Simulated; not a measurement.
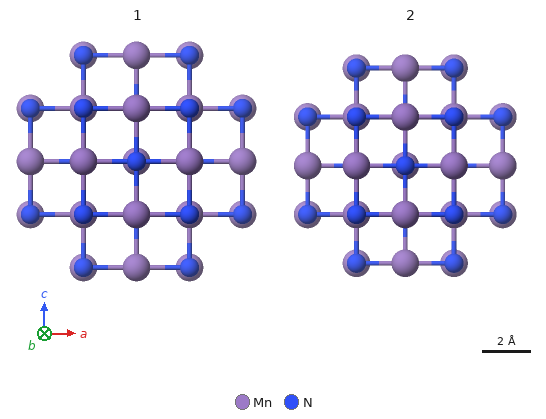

Two geometries of solid MnN (a generated structure, set up in Fm-3m), drawn at one scale. One is the start of a relaxation, the other its converged end. Style: ball-and-stick. Shown: the conventional cell (4 times the calculation's cell), along the b axis. Lengths and directions refer to the drawn axes.

The calculation used DFT, PBE, PAW with the program's default frozen-core files, scalar-relativistic. (plane-wave cutoff 420 eV; k-point mesh 14 × 14 × 14; occupations fermi dirac; smearing width 0.05 eV; collinear spin; cell and atoms relaxed; force threshold 0.005 eV/Å; at most 80 steps)

**Which geometry has the lower energy?**

Structure 2 is the relaxed one. Case: cell and atoms relaxed from a first guess. The energy falls by 235 meV per atom in 6 accepted moves (8 points after the start). All forces vanish by symmetry, so only the cell relaxes. The pressure goes from −26.04 to 0.00 GPa. The SCF was repeated twice at an unchanged geometry on a basis and grid sized afresh for the cell, which shifted the energy by 3.2 meV per atom at most. No atom moves by more than 0.005 Å relative to the cell. Cell: a = b = c 4.465 → 4.107 Å (−8.0 %). Volume −22.2 %. Among the contacts that change: Mn–N 2.232 → 2.053 Å. The space group stays Fm-3m (No. 225). Cost: 43 s on 1 thread of Arm Neoverse V1 (shared host), peak memory 0.36 GiB.
